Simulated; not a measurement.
## Electronic structure of MoSe in real space

Input

```
crystal:
  lattice:
    - [0.0, 2.8314484773, 2.8314484773]
    - [2.8314484773, 0.0, 2.8314484773]
    - [2.8314484773, 2.8314484773, 0.0]
  atoms:
    - { symbol: Mo, position: [0.0, 0.0, 0.0], spin: 1.02 }
    - { symbol: Se, position: [0.2535317612, 0.2535317612, 0.2464682388] }
basis:
  ecutwfc: 500
  ecutrho_ratio: 4
kpoints:
  mp_grid: { grid: [10, 10, 10] }
hamiltonian:
  xc: r2scan
scf:
  occupations: { method: gaussian, width: 0.05 }
output:
  forces: true
  stress: true
  eigenvalues: true
  populations: true
  write_density: true
  write_potential: true
  elf: true
  volumetric_format: npy
magnetization:
  spin_polarized: true
checkpoint:
  read: start.run
  write: ck
  compress: false
  write_wavefunctions: false
  write_every: 100000
```

Command:

```sh
dft run input.yaml --threads 2 --pin off --max-ram 2662MiB --backend cpu --events-out ev --progress --plain --runs-dir out
```

Below, planes, directions and counts refer to the conventional cell (a = 4.00 Å, b = 4.00 Å, c = 5.66 Å, α = 90.00°, β = 90.00°, γ = 90.00°).

Space group Imm2; started from the zincblende prototype, which need not be the ambient phase; changed on purpose from its base cell (atom 2 (Se) moved 0.02 A along z); spin-polarised.

Theory: DFT r2SCAN, scalar-relativistic, plane waves, PAW.

The density is the valence pseudo-density of a PAW calculation; it isn't the true density close to the nuclei.

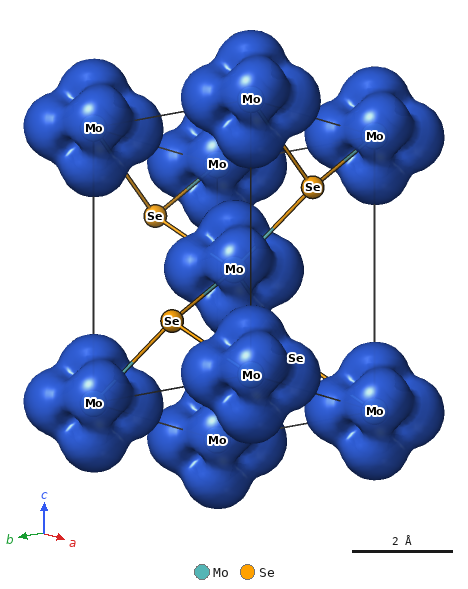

Figure 1. Isosurface of the magnetisation density (up minus down) at +0.05 e/Å³ (blue), seen at an oblique angle. Sticks mark near contacts.

**Where is the spin, and how is it ordered?**

The largest spin moments sit on Mo: +0.9 μB (×2) in one cell of 4 atoms: parallel main moments, as they must be, since the calculation's own cell holds one magnetic site. The cell of the calculation (2 atoms) carries 1.3 μB of net spin moment.

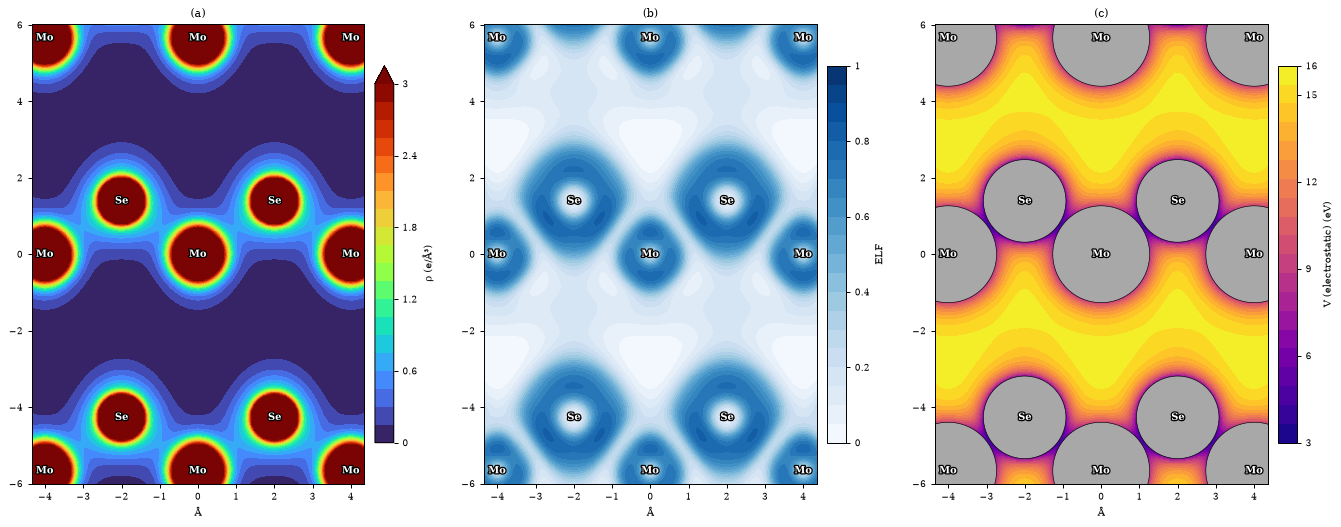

Figure 2. (a) valence electron density; (b) ELF; (c) electrostatic potential energy of an electron on the (100) plane of the conventional cell. Grey discs cover the atomic cores in the potential map.

**What do the fields say about this system?**

Atoms in the plane: Mo and Se.
Mo–Se (2.44 Å): the density is about 0.61 e/Å³ at the midpoint; the ELF is about 0.45 at the midpoint.
Between the atoms the lowest density in this plane is 0.02 e/Å³.
The features right at Mo lie inside the PAW spheres, where the map follows smoothed inner orbitals and isn't to be read closely.
Outside the cores the potential energy rises away from the atoms and is highest about 2.4 Å from the nearest atoms; its zero is arbitrary.

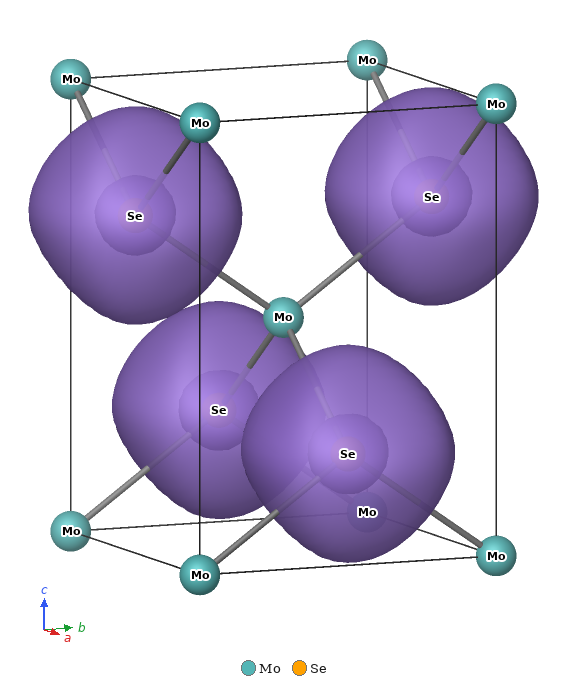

Figure 3. Isosurface of the ELF at 0.55 (purple), seen slightly off an axis. Only the valence region is drawn (cores and ρ < 0.01 e/Å³ removed). Sticks mark near contacts.

**What do the ELF domains correspond to?**

The surface consists of two regions wrapped around Se (the valence shell of each), counted in one cell of 4 atoms. Regions shared between cells count once.

**Does the calculation give a band gap?**

It has no gap at the Fermi level in this calculation; for some compounds with open d or f shells that is a failure of the functional, or of the magnetic order tried, and not a property.

Time and hardware: the r2SCAN single point behind this (2 atoms in its input) took 38 s on 2 threads of Arm Neoverse V2, with a peak memory of 0.74 GiB. The host was shared, and the program was a development build.
